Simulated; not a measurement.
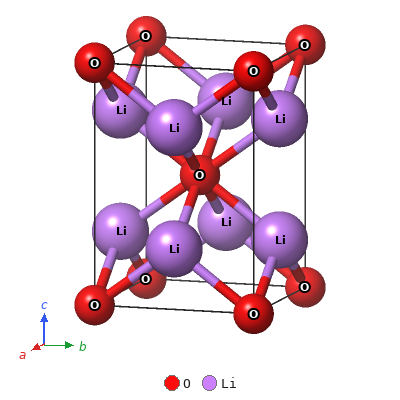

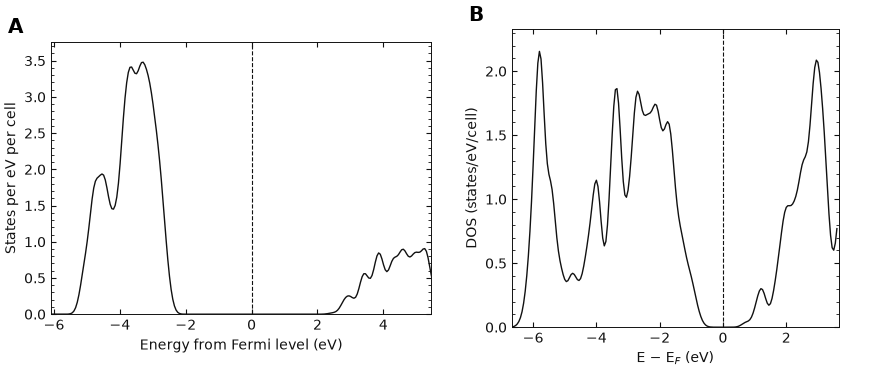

The first picture shows a structure, the second two computed total densities of states of different materials (energies from the Fermi level, put mid-gap where there is a gap; curves built from the levels of the k mesh are broadened by Gaussians of 0.3 to 0.4 eV). The structure was calculated with DFT, PBE, plane waves, PAW, no spin polarisation.

Which plot belongs to the structure shown?

Answer. A. The structure is Li₂O, space group I4/mmm, 3 atoms in the cell, antifluorite type, uniaxial (x) strain +4.0%, and the calculation gives a gap of 4.9 eV. The other plot: B is AlP, space group Imm2 (No. 44), 2 atoms in the cell, zincblende type, shear (xy) strain +4.1% (PBE, gap 1.3 eV).

Of two timed runs behind this (PBE single point; inputs of 2 to 3 atoms), the shorter needed 0.71 s of wall time and the longer 1.7 s, on 4 threads (processor not recorded). The program was a development build.
